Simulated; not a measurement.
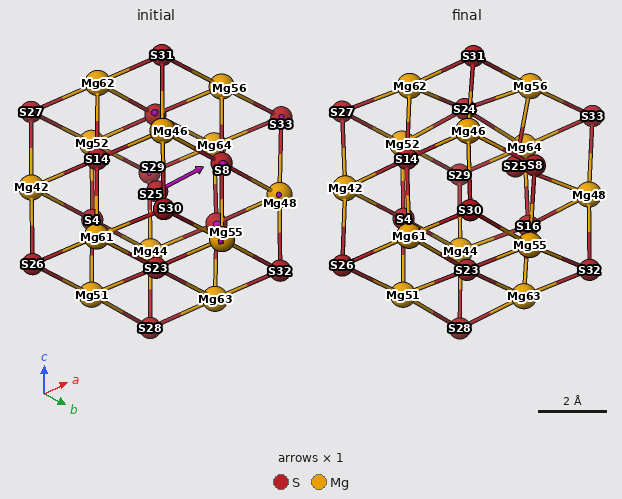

The structure of a defect cell of composition S33Mg31 (cell charge −2) before (left) and after (right) a relaxation, at one scale. The purple arrows give the displacements, at their true length.

The picture is a ball-and-stick view of the atoms within 5.0 Å of the atom that moves most (axes of the cell of the calculation (origin shifted)), seen from a free direction.

The calculation used an electronic-structure code, DFT, PBEsol, PAW, plane waves. Settings: plane-wave cutoff 420 eV; k-point mesh 1 × 1 × 1; mesh shifted by (0.25, 0.25, 0.25); no spin polarisation; atoms relaxed in a fixed cell; force threshold 0.03 eV/Å; at most 80 steps.

Q: Describe what moved and what it gained.

A: Over 21 geometry steps the energy falls by 3.887 eV per cell of the calculation. The largest force component goes from 1.5 to 0.022 eV/Å. S25 moves most: 1.63 Å along [3 1 1]. Largest moves by element: S 1.63 Å, Mg 0.28 Å. The cell doesn't change. Some distances before and after: S4–S25 2.577 → 4.121 Å, S25–Mg56 3.642 → 2.424 Å, S25–Mg48 3.613 → 2.432 Å, S23–S25 2.569 → 3.480 Å. New near contacts form, among them: S25–Mg48 (3.61 → 2.43 Å), S25–Mg56 (3.64 → 2.42 Å), S8–S25 (2.57 → 2.04 Å). Cost: 15 s on 1 × NVIDIA GB200 with 8 threads of Arm Neoverse-V2, peak memory 1.8 GiB.

Limits of the set-up: the cell is charged, on a uniform background, and energies carry no finite-size correction.
